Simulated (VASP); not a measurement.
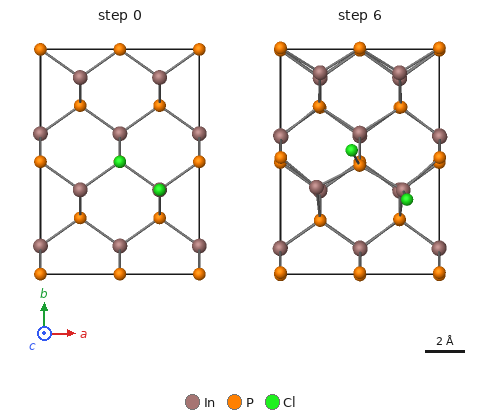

The structure of a slab of composition In10P10Cl before (left) and after (right) a relaxation, at one scale.

A ball-and-stick model of the cell of the calculation, outlined in the plane, without the vacuum (origin shifted), seen along the c axis.

The run lets the atoms move in a fixed cell. 8 atoms are held fixed.

Computed with Kohn-Sham DFT of a periodic cell, PBE with D3(BJ), VASP PAW PBE potentials, recommended in VASP 6.6.1.

Input
```
SYSTEM = In10P10Cl
PREC = Accurate
ENCUT = 400
EDIFF = 1E-7
ISMEAR = 0
SIGMA = 0.05
LREAL = Auto
LASPH = .True.
NELM = 100
ALGO = Normal
ISIF = 2
LWAVE = .False.
LCHARG = .False.
GGA = PE
IVDW = 12
IBRION = 2
NSW = 120
EDIFFG = -0.03
ISYM = 0
```

Launched with:
```bash
cat potpaw_PBE.64/In_d/POTCAR potpaw_PBE.64/P/POTCAR potpaw_PBE.64/Cl/POTCAR > POTCAR
mpirun -np 8 vasp_std > vasp.out
```

Describe what moved and what it gained.

The run was cut off at its time limit before it had confirmed the relaxation, so the last structure need not be the relaxed one. After 6 geometry steps the energy has fallen by 3.512 eV per cell of the calculation. Largest force component: 2.2 eV/Å at the start, 1.4 eV/Å at the end. The largest move is that of a Cl atom, 0.74 Å within the plane. By element the largest moves are Cl 0.74 Å, In 0.41 Å, P 0.33 Å. The cell doesn't change. Some distances before and after: Cl–Cl 2.565 → 3.888 Å, In–P 2.541 → 2.665 Å, Cl–P 2.090 → 2.204 Å, Cl–In 2.440 → 2.356 Å. Bond angles that change, for instance: In–P–Cl 144.7° → 118.7°, P–In–P 109.5° → 131.2°, In–P–In 109.5° → 90.8°.

Run time: the PBE+D3(BJ) relaxation behind this (42 atoms in its input) was stopped at its time limit after 71 min of wall time on 8 MPI ranks of Intel Xeon Platinum 8559C (Emerald Rapids). The host was shared with other jobs.
